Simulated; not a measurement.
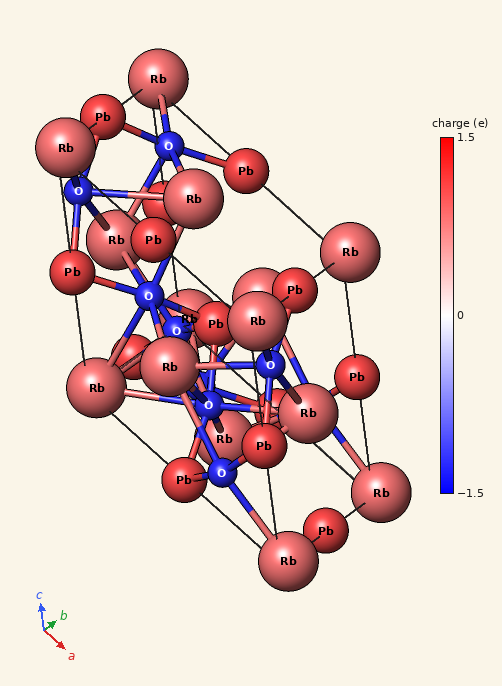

A ball-and-stick rendering, viewed slightly off an axis. The simulation cell is outlined; an atom on or near a face, edge or corner is repeated at each equivalent position. The atoms of this Rb$_{2}$Pb$_{2}$O$_{3}$ cell are coloured by their Bader charge.

All computed values are from the program, DFT, PAW plane waves, PBE. Settings: wavefunction cutoff 420 eV, 4×4×4 k-points, Fermi-Dirac smearing of 0.1 eV, no spin polarisation.

What do the colours say about charge transfer?

Answer. Most positive: Pb; most negative: O. Charges: about Rb +0.8 e; Pb +1.1 e; O -1.2 e.

Its origin is a generated cell, made by putting these elements into a known structure type (the compound may or may not exist in this form). The atoms were relaxed in a fixed cell with DFT, PAW plane waves, PBE.

The run behind this (14 atoms in its input) took 1.9 min of wall time on 2 threads of Arm Neoverse V1, with a peak memory of 0.7 GiB. The host was shared, so the time is rough. The program was a development build.
